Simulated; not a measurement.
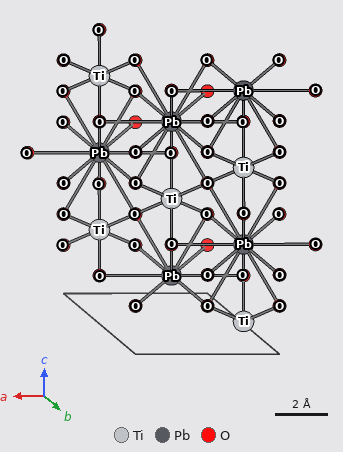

A slab of composition TiPbO3 (cut from the Pm-3m phase), before the relaxation. A ball-and-stick model of the cell of the calculation, outlined in the plane, without the vacuum (origin shifted), seen from a free direction.

The slab is the (1 1 1) face of TiPbO3.

All numbers below come from an electronic-structure code, DFT PBEsol, scalar-relativistic, plane waves, PAW.

The input:
```yaml
crystal:
  lattice:
    - [5.5427679635, 0.0, 0.0]
    - [-2.7713839818, 4.8001778637, 0.0]
    - [0.0, 0.0, 25.1827149549]
  atoms:
    - { symbol: Ti, position: [0.3333333333, 0.6666666667, 0.297823329] }
    - { symbol: Pb, position: [0.6666666667, 0.3333333333, 0.3427514781] }
    - { symbol: O, position: [0.1666666667, 0.8333333333, 0.3427514781] }
    - { symbol: O, position: [0.6666666667, 0.8333333333, 0.3427514781] }
    - { symbol: O, position: [0.1666666667, 0.3333333333, 0.3427514781] }
    - { symbol: Ti, position: [0.0, 0.0, 0.3876796272] }
    - { symbol: Pb, position: [0.3333333333, 0.6666666667, 0.4326077763] }
    - { symbol: O, position: [0.8333333333, 0.1666666667, 0.4326077763] }
    - { symbol: O, position: [0.3333333333, 0.1666666667, 0.4326077763] }
    - { symbol: O, position: [0.8333333333, 0.6666666667, 0.4326077763] }
    - { symbol: Ti, position: [0.6666666667, 0.3333333333, 0.4775359254] }
    - { symbol: Pb, position: [0.0, 0.0, 0.5224640746] }
    - { symbol: O, position: [0.5, 0.5, 0.5224640746] }
    - { symbol: O, position: [0.0, 0.5, 0.5224640746] }
    - { symbol: O, position: [0.5, 0.0, 0.5224640746] }
    - { symbol: Ti, position: [0.3333333333, 0.6666666667, 0.5673922237] }
    - { symbol: Pb, position: [0.6666666667, 0.3333333333, 0.6123203728] }
    - { symbol: O, position: [0.1666666667, 0.8333333333, 0.6123203728] }
    - { symbol: O, position: [0.6666666667, 0.8333333333, 0.6123203728] }
    - { symbol: O, position: [0.1666666667, 0.3333333333, 0.6123203728] }
    - { symbol: Ti, position: [0.0, 0.0, 0.6572485219] }
    - { symbol: Pb, position: [0.3333333333, 0.6666666667, 0.702176671] }
    - { symbol: O, position: [0.8333333333, 0.1666666667, 0.702176671] }
    - { symbol: O, position: [0.3333333333, 0.1666666667, 0.702176671] }
    - { symbol: O, position: [0.8333333333, 0.6666666667, 0.702176671] }
basis:
  ecutwfc: 420
kpoints:
  mp_grid: { grid: [6, 6, 1] }
hamiltonian:
  xc: pbesol
scf:
  occupations: { method: gaussian, width: 0.05 }
output:
  forces: true
  eigenvalues: true
  write_density: true
  write_potential: true
  elf: true
  volumetric_format: npy
relax:
  adjacent_minimum: "off"
  f_tol: 0.02
  max_steps: 60
efield:
  axis: 3
  dipole_correction: true
  ramp_width: 0.04
```

Run as
```bash
dft run input.yaml --threads 4 --pin off --max-ram 9216MiB --backend cpu --events-out ev --progress --plain --runs-dir out
```

**What does the optimiser find from here?**

The energy falls by 6.766 eV per cell of the calculation in 8 accepted moves (9 points after the start). The largest force component goes from 5.6 to 0.0086 eV/Å. 1 step only repeated the SCF at the same geometry. Pb17 moves most relative to the structure's centre: 0.68 Å along the normal (+c). By element the largest moves are Pb 0.68 Å, O 0.36 Å, Ti 0.35 Å. The cell stays as it was. Among the contacts that change: O13–Pb17 2.771 → 3.543 Å, O10–Pb12 2.771 → 3.419 Å, O3–Pb7 2.771 → 3.354 Å, Pb17–O23 2.771 → 2.277 Å. Bond angles that change, for instance: Ti1–O5–Ti6 180.0° → 154.4°, O3–Ti1–O4 90.0° → 111.0°, O8–Ti11–O13 180.0° → 161.9°.

Final geometry:

```xyz
25
Lattice="5.5428 0.0000 0.0000 -2.7714 4.8002 0.0000 0.0000 0.0000 25.1827" Properties=species:S:1:pos:R:3 pbc="T T T"
Ti    0.0000    3.2001    7.7371
Pb    2.7714    1.6001    8.8373
O    -1.4337    4.0279    8.2708
O     1.4337    4.0279    8.2708
O     0.0000    1.5446    8.2708
Ti    0.0000    0.0000    9.7351
Pb    0.0000    3.2001   11.1879
O     4.1303    0.8155   10.5851
O     1.4124    0.8155   10.5851
O     2.7714    3.1693   10.5851
Ti    2.7714    1.6001   12.1357
Pb    0.0000    0.0000   13.5905
O     1.3600    2.4149   12.9517
O    -1.3600    2.4149   12.9517
O     0.0000    4.7706   12.9517
Ti    0.0000    3.2001   14.4865
Pb    2.7714    1.6001   16.0975
O    -1.3835    3.9989   15.3552
O     1.3835    3.9989   15.3552
O     0.0000    1.6026   15.3552
Ti    0.0000    0.0000   16.8974
Pb    0.0000    3.2001   17.9377
O     4.1609    0.7978   17.7129
O     1.3819    0.7978   17.7129
O     2.7714    3.2045   17.7129
```

The end point in the same view:

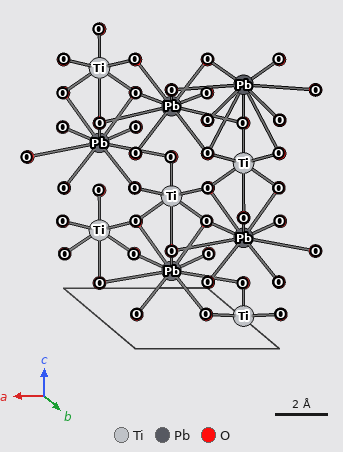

The PBEsol relaxation behind this (25 atoms in its input) took 5.5 min of wall time on 4 threads of Arm Neoverse V2, with a peak memory of 2.2 GiB. The host was shared with other jobs. The program was a development build.
